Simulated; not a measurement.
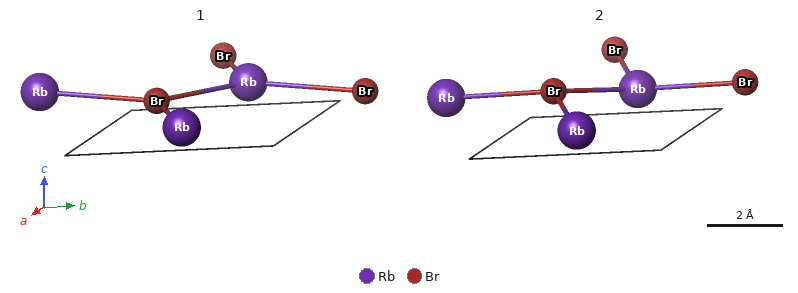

Two geometries of a slab of composition RbBr, drawn at one scale. One is the start of a relaxation, the other its converged end. The picture is a ball-and-stick view of the cell of the calculation, outlined in the plane, without the vacuum, seen slightly off an axis.

All numbers below come from DFT, PBE, plane waves, PAW. (plane-wave cutoff 420 eV; k-point mesh 6 × 6 × 1; occupations fermi dirac; smearing width 0.02 eV; no spin polarisation; cell and atoms relaxed; force threshold 0.005 eV/Å)

> Which geometry has the lower energy?

Structure 1 is the relaxed one. After 4 accepted moves (5 points after the start) the energy has fallen by 0.216 eV per cell of the calculation. Largest force component: 0.047 eV/Å at the start, 0.0032 eV/Å at the end. At 1 point the geometry stayed and the basis and grid were re-selected for the new cell (energy shift of 0.4 meV per cell of the calculation at most each time). The largest moves relative to the cell and the layer's centre, 0.20 Å, are those of Rb and Br atoms. By element the largest moves are Rb 0.20 Å, Br 0.20 Å. In the plane the drawn cell goes a 5.227 → 5.692 Å (+8.9 %), b 5.227 → 5.692 Å (+8.9 %). Some distances before and after: Br–Rb 3.044 → 3.286 Å. The program noted that it reset the height of the cell. Cost: 7.7 s on 1 × NVIDIA H100 80GB HBM3 with 2 threads of AMD EPYC 7R13 Processor (Zen 3), with other jobs on the host, peak memory 1.4 GiB.
